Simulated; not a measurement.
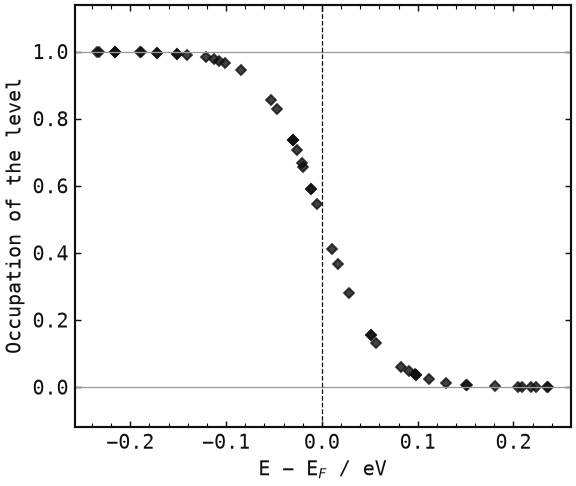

Occupations of the one-electron levels of the k mesh against their energy, from a run on Al2Ru, space group P6_3/mmc, 6 atoms in the cell, Cs2Pt-194 type type, with the program.

Which smearing scheme was used (Fermi-Dirac, Gaussian, Methfessel-Paxton or cold), and about what width?

Answer. Fermi-Dirac smearing with a width of 0.03 eV. The occupations stay between 0 and 1 and have long exponential tails; the slope at the Fermi level is 1/(4 × width).

The r2SCAN+rVV10 single point behind this (6 atoms in its input) took 9.7 s of wall time on 2 threads of AMD EPYC 7R13 (Zen 3), with a peak memory of 0.93 GiB. The host was shared, and the program was a development build.
